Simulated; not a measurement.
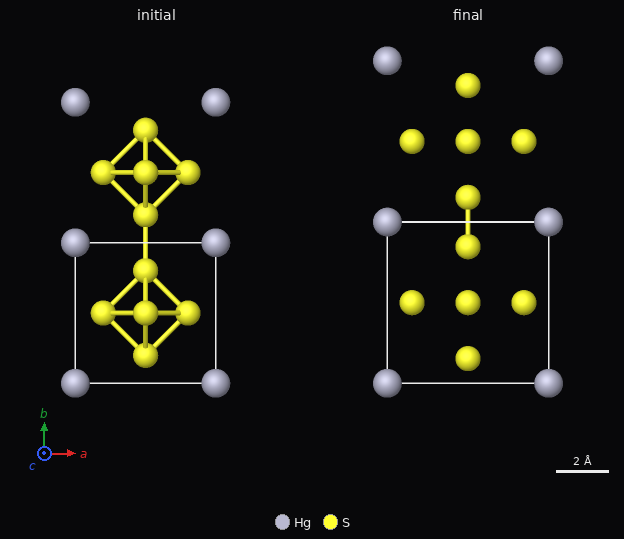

The structure of solid HgS₆ (a generated structure, set up in Pm-3m) (coarse preliminary run) before (left) and after (right) a relaxation, at one scale.

The picture is a ball-and-stick view of the cell of the calculation, repeated 1 × 2 × 1 with one cell outlined, seen along the c axis.

Level of theory: DFT PBE, scalar-relativistic, plane waves, PAW. Settings: plane-wave cutoff 420 eV; k-point mesh 4 × 4 × 4; occupations gaussian; smearing width 0.1 eV; no spin polarisation; cell and atoms relaxed; force threshold 0.04 eV/Å; at most 70 steps.

Q: Describe what moved and what it gained.

A: The energy falls by 683 meV per atom in 7 accepted moves (9 points after the start). The largest force component goes from 4.2 to 0.018 eV/Å. The pressure goes from 15.30 to 0.08 GPa. At 2 points the geometry stayed and the basis and grid were re-selected for the new cell (energy shift of 8.1 meV per atom at most each time). The largest moves relative to the cell, 0.29 Å, are those of S atoms. Hg stays in place. The volume changes by +51.2 %, with a = b = c 5.481 → 6.291 Å (+14.8 %). Some distances before and after: S–S 2.334 → 3.087 Å, S–S 2.180 → 1.926 Å. Near contacts open: S–S (2.33 → 3.09 Å). The space group stays Pm-3m (No. 221).

Run time: the PBE cell relaxation behind this (7 atoms in its input) needed 40 s on one thread of Arm Neoverse V2, with a peak memory of 0.46 GiB. Command: `dft run input.yaml --threads 1 --pin off --max-ram 2048MiB --backend cpu --events-out ev --progress --plain --runs-dir out`. The host was shared, and the program was a development build.
